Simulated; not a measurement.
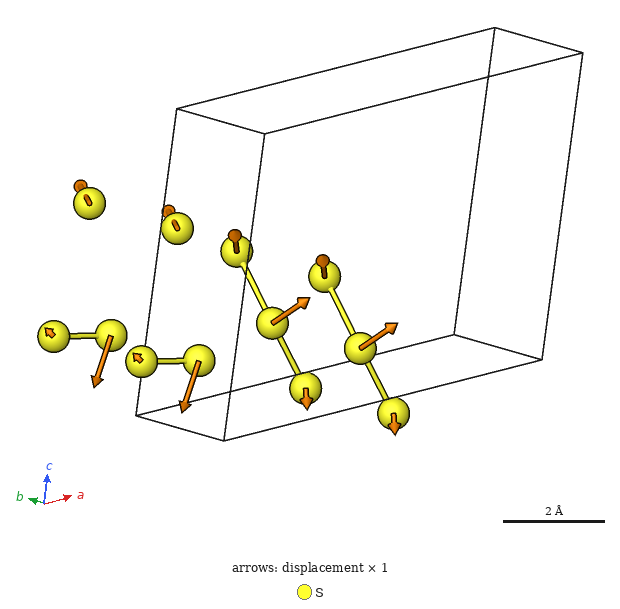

This is a relaxation of a crystal of S (built on the random type) (coarse preliminary run). The starting structure is drawn; orange arrows show the displacements (the part carried along by the change of the cell is left out), at their true length.

Style: ball-and-stick. Shown: the cell of the calculation, repeated 1 × 2 × 1 with one cell outlined, slightly off an axis.

Case: random cell without symmetry.

Theory: DFT PBE, scalar-relativistic, plane waves, PAW. Settings: plane-wave cutoff 420 eV; k-point mesh 4 × 4 × 4; occupations gaussian; smearing width 0.1 eV; no spin polarisation; cell and atoms relaxed; force threshold 0.04 eV/Å; at most 70 steps.

What happened in the run?

Answer. The atom that moves furthest relative to the cell is an S atom (1.69 Å roughly along [1 3 1]). The volume changes by +1.6 %, with a 7.105 → 8.741 Å (+23.0 %), b 4.338 → 5.650 Å (+30.2 %), c 6.677 → 5.646 Å (−15.4 %), α 107.6° → 134.1°, β 81.1° → 94.4°, γ 88.0° → 94.6°. Near-neighbour distances that change, for instance: S–S 4.887 → 2.077 Å, S–S 3.981 → 2.077 Å, S–S 2.839 → 2.076 Å, S–S 1.348 → 2.074 Å. New near contacts form: S–S (2.84 → 2.08 Å), S–S (3.98 → 2.08 Å), S–S (4.89 → 2.08 Å). Bond angles that change, for instance: S–S–S 132.8° → 104.4°. The space group stays P1 (No. 1). The energy falls by 21.880 eV per cell of the calculation in 33 accepted moves (39 points after the start). Largest force component: 69 eV/Å at the start, 0.032 eV/Å at the end. Pressure: 41.11 GPa at the start and 0.07 GPa at the end. The line search rejected the trial steps at points 11, 22, 30, 32 of the run, counted from 0. The SCF was repeated twice at an unchanged geometry on a basis and grid sized afresh for the cell, which shifted the energy by 55.8 meV per cell of the calculation at most.

The PBE cell relaxation behind this (6 atoms in its input) needed 12 min on one thread (processor not recorded). The program was a development build.
